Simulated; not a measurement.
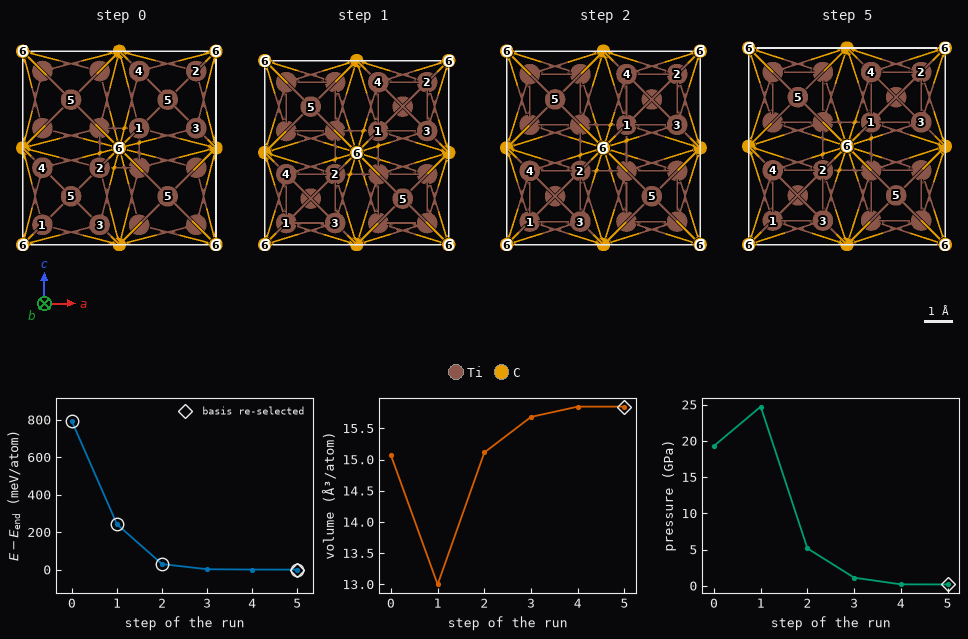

Frames of a relaxation of a crystal of Ti5C (a generated structure, set up in F-43m) (coarse preliminary run), marked on the history of the run. The picture is a ball-and-stick view of the conventional cell (4 times the calculation's cell), seen along the b axis. Lengths and directions refer to the drawn axes.

The calculation used an electronic-structure code, DFT PBE, scalar-relativistic, plane waves, PAW. (plane-wave cutoff 420 eV; k-point mesh 4 × 4 × 4; occupations gaussian; smearing width 0.1 eV; no spin polarisation; cell and atoms relaxed; force threshold 0.04 eV/Å; at most 70 steps)

> Describe the path.

The energy falls by 791 meV per atom in 4 accepted moves (5 points after the start). The largest force component goes from 6 to 0.018 eV/Å. The pressure goes from 19.31 to 0.19 GPa. At 1 point the geometry stayed and the basis and grid were re-selected for the new cell (energy shift of 0.4 meV per atom at most each time). The largest moves relative to the cell, 0.25 Å, are those of Ti1, Ti2, Ti3 and Ti4. Ti4 goes along [1 1 −1]. C stays in place. The drawn cell changes as follows: a = b = c 7.124 → 7.245 Å (+1.7 %); the volume changes by +5.2 %. Among the contacts that change: Ti1–Ti2 2.059 → 2.507 Å, Ti1–Ti2 (another image) 2.979 → 2.617 Å, Ti1–Ti5 2.918 → 2.998 Å, Ti5–C6 3.085 → 3.137 Å. The space group stays F-43m (No. 216). Energy changes below include the shifts from bases selected anew. From step 0 to 1: Ti atoms move most (0.18 Å), volume −13.7 %, energy −549 meV per atom. From step 1 to 2: Ti atoms move most (0.02 Å), volume +16.3 %, energy −212 meV per atom. From step 2 to 5: Ti atoms move most (0.04 Å), volume +4.9 %, energy −29.5 meV per atom.

Run time: the PBE cell relaxation behind this (6 atoms in its input) took 36 s on one thread of Intel Xeon at 2.5 GHz (Skylake/Cascade Lake), with a peak memory of 0.36 GiB. Command: `dft run input.yaml --threads 1 --pin off --max-ram 2560MiB --backend cpu --events-out ev --progress --plain --runs-dir out`. The host was shared with other jobs. The program was a development build.
